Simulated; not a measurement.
**Geometry relaxation, with input and output: Zr3O (part 1 of 2)**

The run: geometry relaxation of Zr3O (4 atoms in the cell). Method and program: DFT PBE, scalar-relativistic, plane waves, PAW, no spin polarisation.

The structure was made by a generator, so it may or may not be a known phase. Figures and captions count atoms from 1; the log counts them from 0 in places.

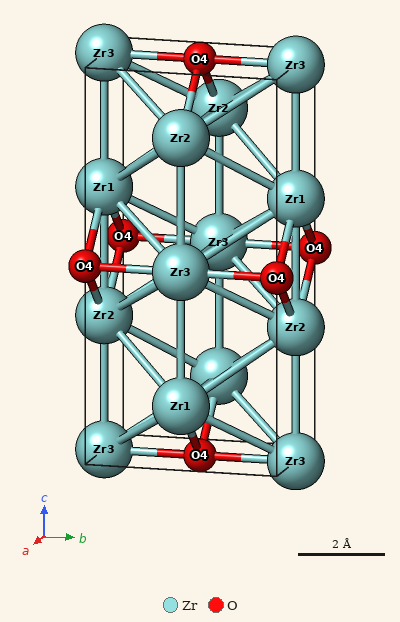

The input geometry (ball-and-stick view of the cell 2 times as large as that of the calculation, set on its symmetry axes, seen slightly off an axis; atoms are numbered from 1 in the order of the input). Near neighbours in the crystal (not all of them lie inside the picture): Zr has 2 O at 2.25 to 2.32 Å and 12 Zr at 3.07 to 3.29 Å; O has 6 Zr at 2.25 to 2.32 Å.

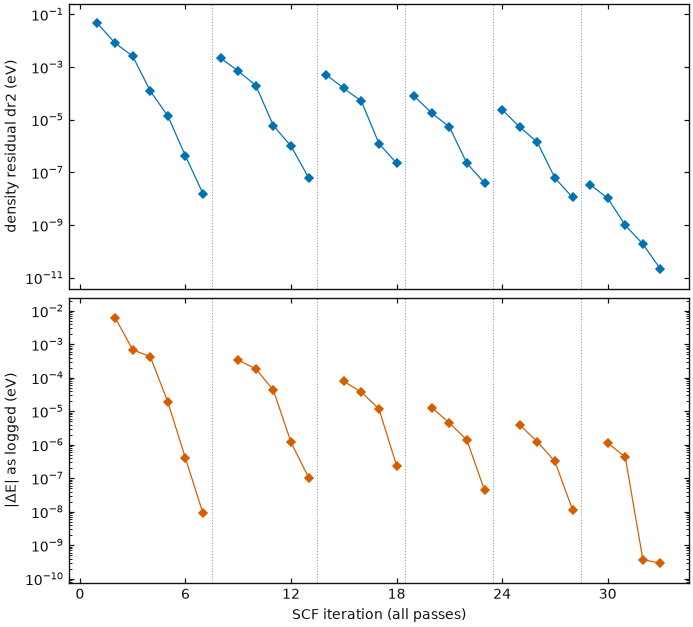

Convergence of the self-consistent field: density residual dr2 and size of the energy change against the SCF iteration. The dotted lines part the SCF passes of the relaxation: geometry steps, rejected trials and re-solves on a re-selected basis. The 6 passes take 5 to 7 iterations each, 33 in all.

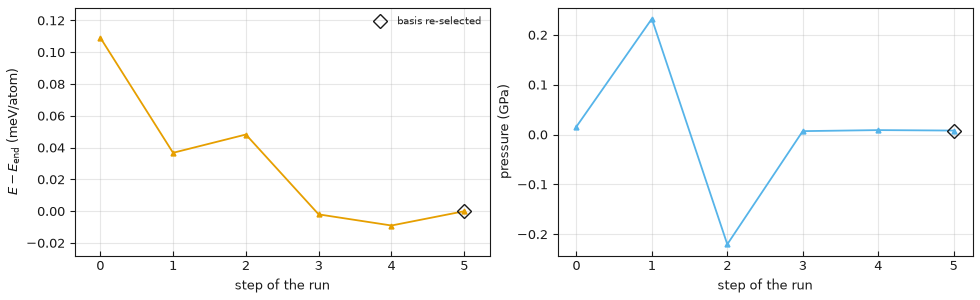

Progress of the relaxation, step by step (the first geometry is step 0 here and step 1 in the log). No atom moves by more than 0.005 Å relative to the cell. Cell: a 3.290 → 3.286 Å (−0.1 %), b 4.636 → 4.628 Å (−0.2 %), c 9.475 → 9.499 Å (+0.3 %). Volume −0.1 %. Among the contacts that change: Zr1–Zr2 3.073 → 3.088 Å, Zr1–Zr3 3.201 → 3.206 Å, Zr3–O4 2.318 → 2.314 Å, Zr1–Zr1 3.290 → 3.286 Å. The space group stays Immm (No. 71). The energy falls by 0.1 meV per atom in 4 geometry steps. Largest force component: 0.036 eV/Å at the start, 0.0017 eV/Å at the end. The pressure goes from 0.02 to 0.01 GPa. A last SCF at the same geometry on a re-selected plane-wave basis shifts the energy by +0.0 meV per atom. (Atoms are counted from 1 in the order of the input.)

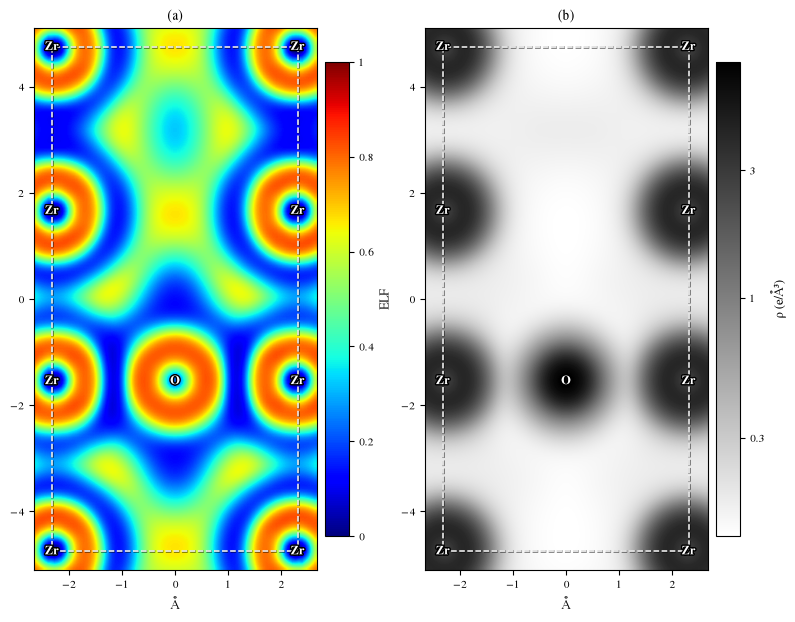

(a) electron localisation function; (b) valence charge density (pseudo) on the (100) plane of the conventional cell. The section cuts through Zr and O sites. Zr–Zr (3.09 Å): the density is about 0.17 e/Å³ at the midpoint; the ELF is about 0.10 at the midpoint (no shared electron pair). Zr–O (2.31 Å): ρ at the midpoint is about 0.36 e/Å³; the ELF peaks at about 0.80 in the valence shell of O, 0.6 Å from its nucleus, and drops to about 0.10 between the two atoms (a polar contact without a shared pair, in a metal). Zr–Zr (3.21 Å): ρ is about 0.18 e/Å³ halfway; the ELF is about 0.30 at the midpoint; no localised pair between them. Away from the nuclei the density in this plane falls to 0.13 e/Å³ at its lowest.  The strong features right at Zr lie inside the PAW spheres (semicore, d or f shells) and say nothing about bonding. The plotted fields are those of the smooth pseudo-waves, so they aren't physical inside the PAW spheres.

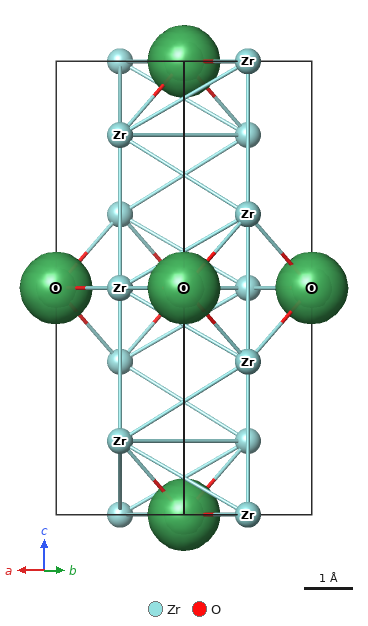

Isosurface of the electron localisation function at 0.75 (green), seen along [110]. Core shells and regions of very low density are left out. Sticks mark near contacts. The outline is the cell set on symmetry axes. Values along some short contacts: Zr–O (2.25 Å): the ELF peaks at about 0.80 in the valence shell of O, 0.6 Å from its nucleus, and drops to about 0.10 between the two atoms; no shared pair; the contact is polar. Zr–Zr (3.09 Å): the ELF is about 0.10 at the midpoint (no shared electron pair).

The input and output of the run follow.

### Input
```yaml
crystal:
  lattice:
    - [-1.6450944378, 2.3181457298, 4.7374762801]
    - [1.6450944378, -2.3181457298, 4.7374762801]
    - [1.6450944378, 2.3181457298, -4.7374762801]
  atoms:
    - { symbol: Zr, position: [0.6621581813, 0.1621581813, 0.5] }
    - { symbol: Zr, position: [0.3378418187, 0.8378418187, 0.5] }
    - { symbol: Zr, position: [0.0, 0.5, 0.5] }
    - { symbol: O, position: [0.5, 0.5, 0.0] }
basis:
  ecutwfc: 420
kpoints:
  mp_grid: { grid: [18, 18, 18] }
hamiltonian:
  xc: pbe
scf:
  occupations: { method: gaussian, width: 0.1 }
output:
  forces: true
  stress: true
  eigenvalues: true
  write_density: true
  write_potential: true
  elf: true
  volumetric_format: npy
relax:
  adjacent_minimum: "off"
  f_tol: 0.01
  max_steps: 80
  cell: { stress_tol: 0.05 }
```

Command:
```bash
dft run input.yaml --threads 1 --pin off --max-ram 2560MiB --backend cpu --events-out ev --progress --plain --runs-dir out
```

### Output
```
Engine: dft, aarch64-unknown-linux-gnu
Pseudopotentials: kind: paw
Pseudopotential: Zr, paw, valence charge 12, recommended cutoff 420 eV (normal), Zr.paw
Pseudopotential: O, paw, valence charge 6, recommended cutoff 420 eV (normal), O.paw
Functional definition: PBE
  parameter kappa = 0.804
  parameter beta = 0.06672455060314922
  exchange = pbe_x(kappa = kappa, mu = beta*pi^2/3)
  correlation = pbe_c(beta = beta)
Crystal: 4 atoms, lattice volume = 72.267 Å³
Basis set: ecut = 420 eV, 1449 PW (Γ), exchange–correlation on 80×80×80 points (8 copies of the dense FFT grid, shifted against one another)
Bands: 26, of which v1, the nominal top of the filled ones, is band 21 counted from 1 (20 counted from 0)
Symmetry: 8 space group operations
Space group: Immm (ITA 71), of the structure as read, at distance tolerance 4.2e-5 Å
k-points: 865 of 5832
Non-local potential: Zr, projectors of the file, l = 0: 3, l = 1: 2, l = 2: 2, l = 3: 2
Non-local potential: O, projectors of the file, l = 0: 2, l = 1: 2, l = 2: 1
PAW form: soft (Blöchl's): semilocal exchange-correlation on the pseudo side does not see the compensation charge
PAW one-centre angular grid: Zr, 590 points (default); XC on 64 Gauss nodes
PAW one-centre angular grid: O, 110 points (default); XC on 64 Gauss nodes
Initial density: superposition of atomic densities (neutral atoms: chi_scale 0, normalization atom), corrected by the library's trained network
Initial wavefunctions: pseudopotential atomic-orbital guess
Functional: x = pbe(κ = 0.804, μ = 0.2195149727645171), c = pbe(β = 0.06672455060314922)
SCF iter   1: F=—  HF=-13121.797320 eV  |F-HF|=—  |Δ(HF+E_count)|=         —  Δρ=6.46e-3  dr2=4.50e-2  ethr=1.77e-3  ⟨swp⟩=4.0  Hψ=83048  notcnv=0
preconditioner: auto → Kerker (q_TF=auto, 2.492 Å⁻¹)  [metal: Δε(μ)=0.001 eV  Ē_g=5.010 eV  σ=0.100 eV  W_gap=0.01  n_scr=18 (ndim 8)  ℏωp=17.5 eV  f_vac=0.000  D(μ)=2.89/eV (n_scr^D=28)]
SCF iter   2: F=—  HF=-13121.791056 eV  |F-HF|=—  |Δ(HF+E_count)|=   6.26e-3  Δρ=3.08e-3  dr2=8.07e-3  ethr=1.07e-4  ⟨swp⟩=1.7  Hψ=30648  notcnv=0
SCF iter   3: F=—  HF=-13121.790369 eV  |F-HF|=—  |Δ(HF+E_count)|=   6.87e-4  Δρ=1.41e-3  dr2=2.60e-3  ethr=1.92e-5  ⟨swp⟩=1.9  Hψ=27445  notcnv=0
SCF iter   4: F=—  HF=-13121.789942 eV  |F-HF|=—  |Δ(HF+E_count)|=   4.27e-4  Δρ=4.03e-4  dr2=1.23e-4  ethr=6.18e-6  ⟨swp⟩=2.0  Hψ=28931  notcnv=0
SCF iter   5: F=—  HF=-13121.789923 eV  |F-HF|=—  |Δ(HF+E_count)|=   1.88e-5  Δρ=1.58e-4  dr2=1.38e-5  ethr=2.93e-7  ⟨swp⟩=2.0  Hψ=29800  notcnv=0
SCF iter   6: F=—  HF=-13121.789923 eV  |F-HF|=—  |Δ(HF+E_count)|=   3.93e-7  Δρ=2.38e-5  dr2=4.19e-7  ethr=3.28e-8  ⟨swp⟩=2.0  Hψ=28454  notcnv=0
SCF iter   7: F=-13121.789923 eV  HF=-13121.789923 eV  |F-HF|=5.12e-9  |Δ(HF+E_count)|=   8.86e-9  Δρ=4.44e-6  dr2=1.54e-8  ethr=2.38e-10  ⟨swp⟩=9.9  Hψ=151381  notcnv=0
SCF 1 converged in 7 iterations: F = -13121.789923 eV  dr2 = 1.54e-8
  greatest PAW one-centre occupation: 0.996 electrons in one spin orbital (limit 2), on the Zr atom at site 2 (counted from 0), in its partial waves of l = 0
relax step   1: F+E_penalty+E_count = -13121.78992344 eV  Δ(F+E_penalty+E_count) = +0.000e0 eV  max|allowed force component| = 3.594e-2 eV/Å  Δτ_max = 0.0000 Å  P = +0.016 GPa  Ω = 72.267 Å³  (7 SCF iters, dr2 threshold 1.00e-7 eV, accepted)
Crystal: 4 atoms, lattice volume = 72.085 Å³
Basis set: ecut = 420 eV, 1425 PW (Γ), exchange–correlation on 80×80×80 points (8 copies of the dense FFT grid, shifted against one another)
Initial density: handed on by an earlier stage of this run
Initial wavefunctions: those handed on with the density
iter 1 solved again at ethr=5.14e-6 eV; its pass at ethr=3.10e-3 eV (dr2=2.16e-3 eV) is discarded
SCF iter   1: F=—  HF=-13121.790777 eV  |F-HF|=—  |Δ(HF+E_count)|=         —  Δρ=1.10e-3  dr2=2.18e-3  ethr=5.14e-6  ⟨swp⟩=2.6  Hψ=119805  notcnv=0
preconditioner: auto → Kerker (q_TF=auto, 2.493 Å⁻¹)  [metal: Δε(μ)=0.003 eV  Ē_g=4.958 eV  σ=0.100 eV  W_gap=0.01  n_scr=18 (ndim 8)  ℏωp=17.5 eV  f_vac=0.000  D(μ)=2.99/eV (n_scr^D=30)]
SCF iter   2: F=—  HF=-13121.790442 eV  |F-HF|=—  |Δ(HF+E_count)|=   3.35e-4  Δρ=6.28e-4  dr2=7.02e-4  ethr=5.14e-6  ⟨swp⟩=1.2  Hψ=22656  notcnv=0
SCF iter   3: F=—  HF=-13121.790257 eV  |F-HF|=—  |Δ(HF+E_count)|=   1.85e-4  Δρ=4.22e-4  dr2=1.98e-4  ethr=1.67e-6  ⟨swp⟩=2.0  Hψ=30214  notcnv=0
SCF iter   4: F=—  HF=-13121.790215 eV  |F-HF|=—  |Δ(HF+E_count)|=   4.24e-5  Δρ=8.40e-5  dr2=5.94e-6  ethr=4.72e-7  ⟨swp⟩=2.0  Hψ=29772  notcnv=0
SCF iter   5: F=—  HF=-13121.790213 eV  |F-HF|=—  |Δ(HF+E_count)|=   1.18e-6  Δρ=3.51e-5  dr2=1.00e-6  ethr=1.41e-8  ⟨swp⟩=2.0  Hψ=28947  notcnv=0
SCF iter   6: F=-13121.790213 eV  HF=-13121.790213 eV  |F-HF|=3.36e-8  |Δ(HF+E_count)|=   1.05e-7  Δρ=9.00e-6  dr2=6.29e-8  ethr=7.05e-10  ⟨swp⟩=8.8  Hψ=152555  notcnv=0
SCF 2 converged in 6 iterations: F = -13121.790213 eV  dr2 = 6.29e-8
relax step   2: F+E_penalty+E_count = -13121.79021334 eV  Δ(F+E_penalty+E_count) = -2.899e-4 eV  max|allowed force component| = 6.101e-3 eV/Å  Δτ_max = 0.0059 Å  P = +0.232 GPa  Ω = 72.085 Å³  energy of the carried Pulay correction = +1.957e-4 eV  (6 SCF iters, dr2 threshold 2.96e-7 eV, accepted)
Crystal: 4 atoms, lattice volume = 72.344 Å³
iter 1 solved again at ethr=1.21e-6 eV; its pass at ethr=3.10e-3 eV (dr2=5.08e-4 eV) is discarded
SCF iter   1: F=—  HF=-13121.790294 eV  |F-HF|=—  |Δ(HF+E_count)|=         —  Δρ=4.90e-4  dr2=5.07e-4  ethr=1.21e-6  ⟨swp⟩=2.4  Hψ=116636  notcnv=0
preconditioner: auto → Kerker (q_TF=auto, 2.492 Å⁻¹)  [metal: Δε(μ)=0.002 eV  Ē_g=4.958 eV  σ=0.100 eV  W_gap=0.01  n_scr=18 (ndim 8)  ℏωp=17.5 eV  f_vac=0.000  D(μ)=2.96/eV (n_scr^D=30)]
SCF iter   2: F=—  HF=-13121.790216 eV  |F-HF|=—  |Δ(HF+E_count)|=   7.76e-5  Δρ=2.82e-4  dr2=1.56e-4  ethr=1.21e-6  ⟨swp⟩=1.9  Hψ=24199  notcnv=0
SCF iter   3: F=—  HF=-13121.790179 eV  |F-HF|=—  |Δ(HF+E_count)|=   3.73e-5  Δρ=1.97e-4  dr2=5.04e-5  ethr=3.72e-7  ⟨swp⟩=2.0  Hψ=29815  notcnv=0
SCF iter   4: F=—  HF=-13121.790167 eV  |F-HF|=—  |Δ(HF+E_count)|=   1.17e-5  Δρ=4.14e-5  dr2=1.23e-6  ethr=1.20e-7  ⟨swp⟩=2.0  Hψ=29953  notcnv=0
SCF iter   5: F=-13121.790167 eV  HF=-13121.790167 eV  |F-HF|=1.36e-7  |Δ(HF+E_count)|=   2.38e-7  Δρ=1.43e-5  dr2=2.24e-7  ethr=9.52e-10  ⟨swp⟩=9.1  Hψ=157545  notcnv=0
SCF 3 converged in 5 iterations: F = -13121.790167 eV  dr2 = 2.24e-7
relax step   3: F+E_penalty+E_count = -13121.79016702 eV  Δ(F+E_penalty+E_count) = +4.633e-5 eV  max|allowed force component| = 2.071e-3 eV/Å  Δτ_max = 0.0027 Å  P = -0.220 GPa  Ω = 72.344 Å³  energy of the carried Pulay correction = -8.355e-5 eV  (5 SCF iters, dr2 threshold 4.00e-7 eV, accepted)
Crystal: 4 atoms, lattice volume = 72.214 Å³
iter 1 solved again at ethr=1.72e-7 eV; its pass at ethr=3.10e-3 eV (dr2=7.23e-5 eV) is discarded
```

Run time: the PBE cell relaxation behind this (4 atoms in its input) took 8.6 min of wall time on one thread of Arm Neoverse V2, with a peak memory of 1.4 GiB. The host was shared, and the program was a development build.
